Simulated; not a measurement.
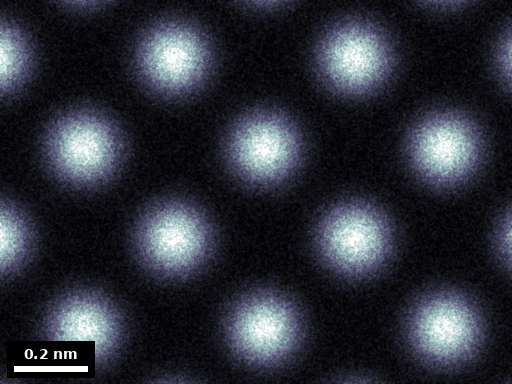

An image along [001] of one of the structures below (computed or model cells, partly hypothetical, each in its standard cell). Simulation: incoherent imaging, intensity Z^1.7 per atom, probe width 1.30 Å, thin sample. The display is stretched by a gamma of 0.8; percentages refer to the linear signal. Shot noise was added.

A. Ba
Space group Fd-3m:1 (No. 227). a = 9.878 Å, b = 9.878 Å, c = 9.878 Å, α = 90.00°, β = 90.00°, γ = 90.00°
```json
{"atom": "Ba", "site": "8b", "symmetry": "-43m", "x": "0.2500", "y": "0.2500", "z": "0.7500"}
```

B. Ba
Space group Pm-3n (No. 223). a = 8.251 Å, b = 8.251 Å, c = 8.251 Å, α = 90.00°, β = 90.00°, γ = 90.00°
```
atom  site  symmetry       x       y       z
  Ba    2a      m-3.  0.0000  0.0000  0.0000
  Ba    6c     -4m.2  0.2500  0.0000  0.5000
```

C. Ba
Space group Fm-3m (No. 225). a = 6.162 Å, b = 6.162 Å, c = 6.162 Å, α = 90.00°, β = 90.00°, γ = 90.00°
```csv
atom,site,symmetry,x,y,z
Ba,4a,m-3m,0.0000,0.0000,0.0000
```

D. Ba
Space group P6/mmm (No. 191). a = 7.306 Å, b = 7.306 Å, c = 4.358 Å, α = 90.00°, β = 90.00°, γ = 120.00°
| atom | site | symmetry | x | y | z |
| --- | --- | --- | --- | --- | --- |
| Ba | 1a | 6/mmm | 0.0000 | 0.0000 | 0.0000 |
| Ba | 2d | -6m2 | 0.3333 | 0.6667 | 0.5000 |

Which structure was imaged?

A, Ba. Along [001] the projected cells are A 3.49 × 3.49 Å, 90°; B 8.25 × 8.25 Å, 90°; C 3.08 × 3.08 Å, 90°; D 4.22 × 4.22 Å, 120°. The image repeats as A does.

Structure A: a calculation's starting geometry; the starting structure was generated, so it need not be a known form of this composition.

Run times: 4 timed runs behind this needed 1.1 to 12 s of wall time each, on 2 to 4 threads of various AMD EPYC, Arm Neoverse and Intel Xeon processors. Launch command of the longest: `dft run input.yaml --threads 2 --pin off --max-ram 5120MiB --backend cpu --events-out ev --progress --plain --runs-dir out`. The hosts were shared with other jobs. The program was a development build.
